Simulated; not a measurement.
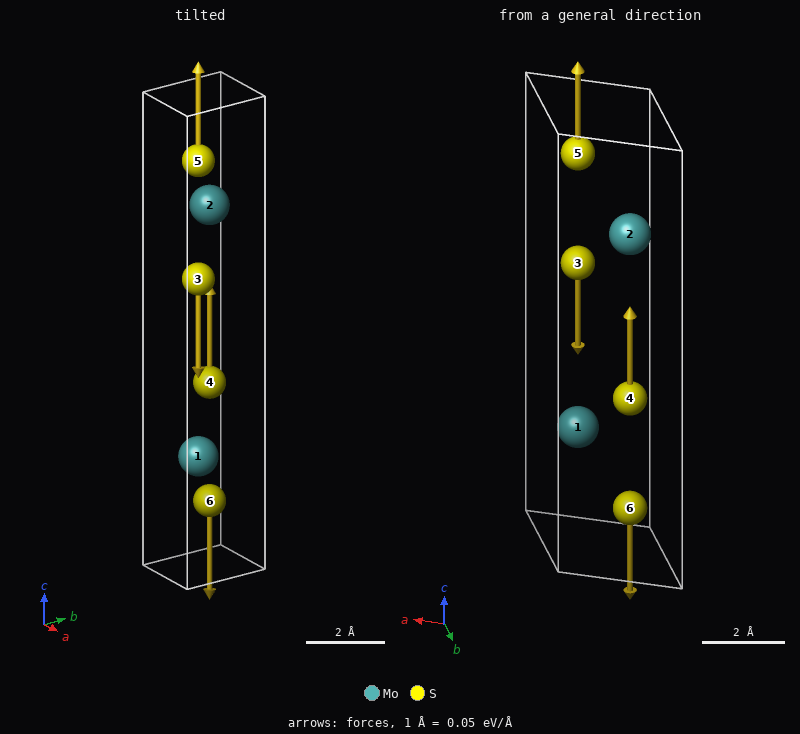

The figure gives a spheres-only picture of the atoms, viewed slightly off an axis and from a general direction. Atoms at the boundary of the simulation cell (the box) are drawn once for each face, edge or corner they touch. The arrows are the computed forces on the atoms.

System: MoS$_{2}$. Calculation details: DFT, PBE, plane waves, PAW; plane waves up to 420 eV, k-point mesh 12×12×2, Fermi-Dirac smearing of 0.02 eV, no spin polarisation.

> Judging by the arrows, is the geometry relaxed?

No. The atoms still feel forces of up to about 0.11 eV/Å, above a usual threshold of 0.01 to 0.03 eV/Å.

> Which atom has the biggest force on it?

All S atoms, about 0.11 eV/Å.

Provenance: a structure type filled with these elements by a generator (whether the compound takes this form wasn't checked). Earlier steps of the study may have refined or changed the cell and positions. A calculation with the program used it as input.

Run time: the PBE band structure behind this (6 atoms in its input) took 4.4 s on 2 threads of AMD EPYC 7R13 (Zen 3), with a peak memory of 0.63 GiB. The host was shared with other jobs. The program was a development build.
